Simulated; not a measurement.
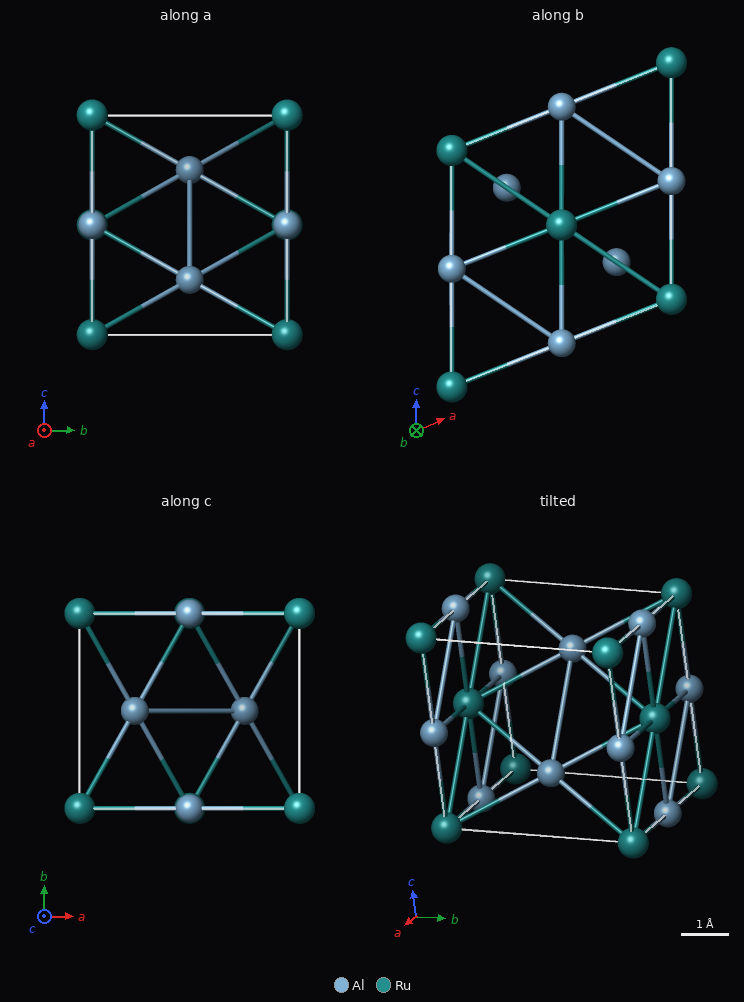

This ball-and-stick model is shown along the a axis, along the b axis, along the c axis and slightly off an axis. The box is the unit cell; atoms on or close to its faces, edges and corners are drawn wherever they repeat.

Lattice parameters: a = 5.0714 Å, b = 4.1806 Å, c = 5.0711 Å, α = 90.006°, β = 68.230°, γ = 90.006°.

**Write down what is shown as a CIF in P1 with every atom of the cell.**

```cif
data_structure
_symmetry_space_group_name_H-M 'P 1'
_symmetry_Int_Tables_number 1
_cell_length_a 5.0714
_cell_length_b 4.1806
_cell_length_c 5.0711
_cell_angle_alpha 90.006
_cell_angle_beta 68.230
_cell_angle_gamma 90.006
_cell_volume 99.85
loop_
_atom_site_label
_atom_site_type_symbol
_atom_site_fract_x
_atom_site_fract_y
_atom_site_fract_z
_atom_site_occupancy
Al1 Al 0.9995 0.0001 0.5002 1
Al2 Al 0.2499 0.5000 0.7498 1
Al3 Al 0.7499 0.5001 0.2497 1
Al4 Al 0.5001 0.0001 0.9995 1
Ru1 Ru 0.0000 0.0000 0.0000 1
Ru2 Ru 0.4997 0.0001 0.4996 1
```

It goes back to a structure type filled with these elements by a generator (whether the compound takes this form wasn't checked). It was relaxed with DFT r2SCAN, scalar-relativistic, plane waves, PAW.

Run time: the r2SCAN cell relaxation behind this (6 atoms in its input) took 13 min on one thread of Arm Neoverse V1, with a peak memory of 0.66 GiB. Launch command: `dft run input.yaml --threads 1 --pin off --max-ram 3072MiB --backend cpu --events-out ev --progress --plain --runs-dir out`. The host was shared with other jobs. The program was a development build.
